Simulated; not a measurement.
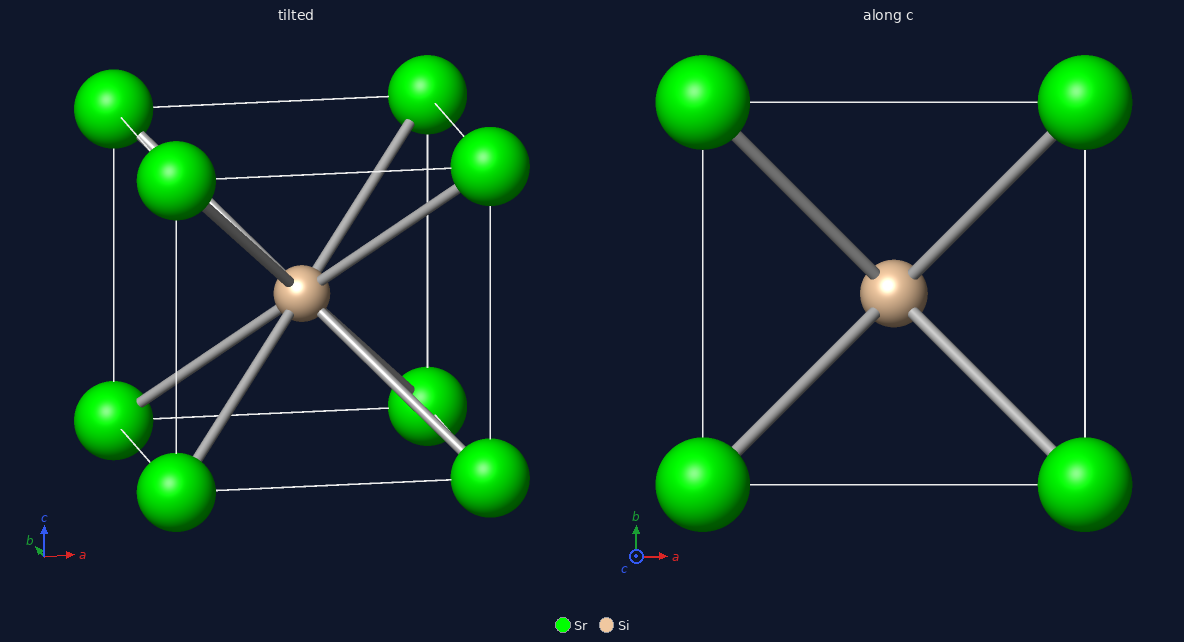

Shown here is a ball-and-stick view of the crystal, taken slightly off an axis and along the c axis. Lines trace the edges of the conventional unit cell. Cell: a = 3.81 Å, b = 3.81 Å, c = 3.81 Å, α = 90.00°, β = 90.00°, γ = 90.00°.

Provenance: a structure type filled with these elements by a generator (whether the compound takes this form wasn't checked). Earlier steps of the study may have refined or changed the cell and positions. It was run through an electronic-structure code as a DFT input.

**Characterise what is shown.**

Composition: SrSi. Its lattice is primitive cubic, its space group Pm-3m (No. 221). Its structure type: caesium chloride (CsCl, B2) type. In the cell are 1 Sr, 1 Si, which makes 1 formula unit. Each Sr is bonded to eight Si in a cubic arrangement at about 3.3 Å. Each Si has eight Sr in a cubic arrangement at about 3.3 Å. The bonds build a three-dimensional framework.

Results below were computed with DFT r2SCAN, scalar-relativistic, plane waves, PAW; the settings were a basis cut at 500 eV, Brillouin-zone sampling on a 10×10×10 mesh, Gaussian smearing of 0.05 eV, no spin polarisation.

**Classify it as metallic or gapped, with the value.**

No gap: in this calculation bands cross the Fermi level.

**How are the electrons shared out in a Bader analysis?**

Sr +1.33 e; Si -1.33 e.

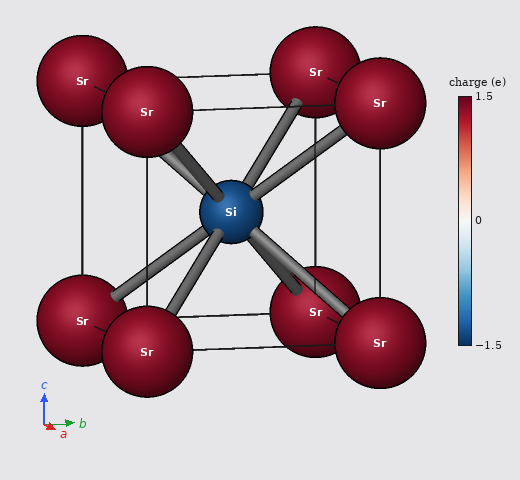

The atoms coloured by those charges. The run's cell of 2 atoms is drawn.

**Does this geometry sit at a stationary point of the energy?**

Yes. All forces vanish to within 0.01 eV/Å. The pressure is 0.0 GPa, close to zero.

The r2SCAN single point behind this (2 atoms in its input) took 28 s on 2 threads of Arm Neoverse N1, with a peak memory of 0.52 GiB. The command was `dft run input.yaml --threads 2 --pin off --max-ram 2662MiB --backend cpu --events-out ev --progress --plain --runs-dir out`. The host was shared with other jobs. The program was a development build.
